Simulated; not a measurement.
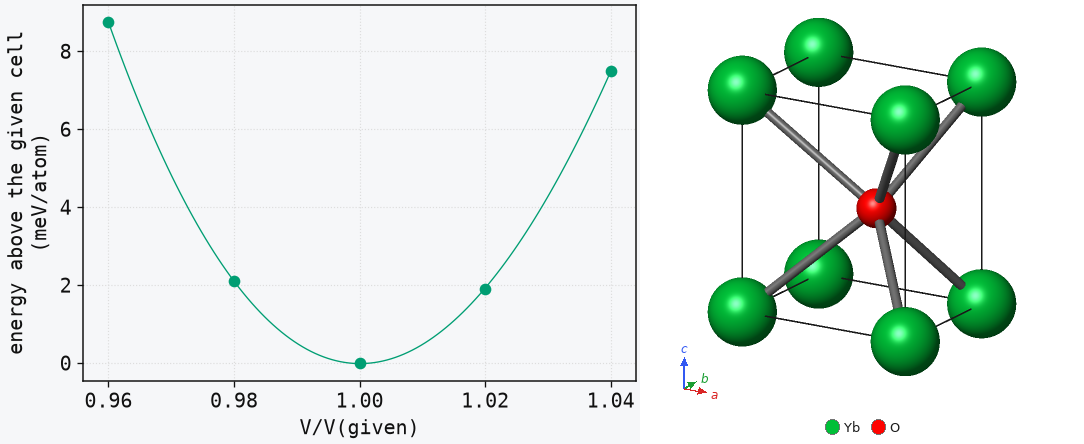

The plot gives the computed energy above the given cell against V/V(given) for YbO, space group P-6m2 (No. 187) (cell built by us, not taken from a database). The conventional cell is drawn beside the plot.

The given structure:
```cif
data_structure
_symmetry_space_group_name_H-M 'P 1'
_symmetry_Int_Tables_number 1
_cell_length_a 3.2480
_cell_length_b 3.2480
_cell_length_c 2.9848
_cell_angle_alpha 90.000
_cell_angle_beta 90.000
_cell_angle_gamma 120.000
_cell_volume 27.27
loop_
_atom_site_label
_atom_site_type_symbol
_atom_site_fract_x
_atom_site_fract_y
_atom_site_fract_z
_atom_site_occupancy
Yb1 Yb 0.00000 0.00000 0.00000 1
O1 O 0.66667 0.33333 0.50000 1
```

How it was computed, with an electronic-structure code: plane-wave density functional theory, PAW datasets, Gaussian smearing 0.05 eV: equation of state, the given cell scaled in volume with shape and atoms relaxed at each volume; third-order Birch-Murnaghan fit. Level: PBEsol, no spin polarisation.

```csv
setting,value
PAW set,soft_2
wave cutoff,420 eV
k mesh,12×12×10
```

V(given) is 13.63 Å³/atom.

This calculation gives: equilibrium volume 13.64 Å³/atom and bulk modulus 119 GPa.

Now Yb is replaced by Sr on all its sites, which gives SrO in the same structure. The second calculation uses k mesh 10×10×10. Predict the effect.

The equilibrium volume rises from 13.64 to 16.54 Å³/atom (+21 %) and the bulk modulus falls from 119 to 88 GPa (−26 %).

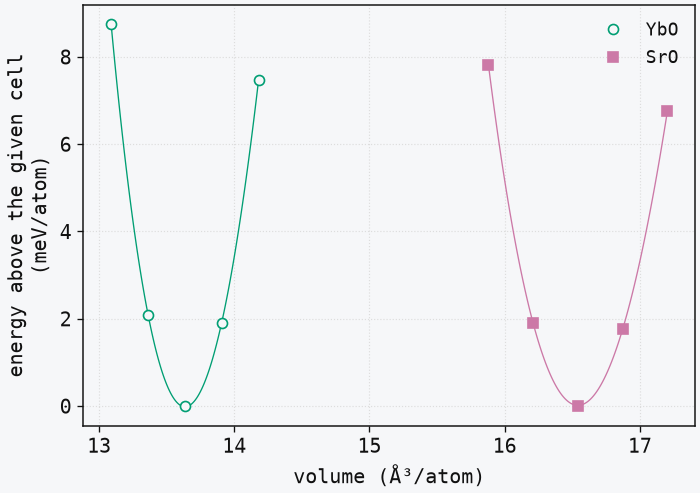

The two results together.

V0 and the bulk modulus come from third-order Birch–Murnaghan fits.

Wall times with 2 atoms in the input, where recorded: PBEsol single point (2 runs), 8.9 to 9 s each; PBEsol fixed-volume relaxation (8 runs), 7.3 to 14 s each. They ran on 4 threads (processor not recorded). The times give a sense of scale, and aren't a controlled comparison. The program was a development build.
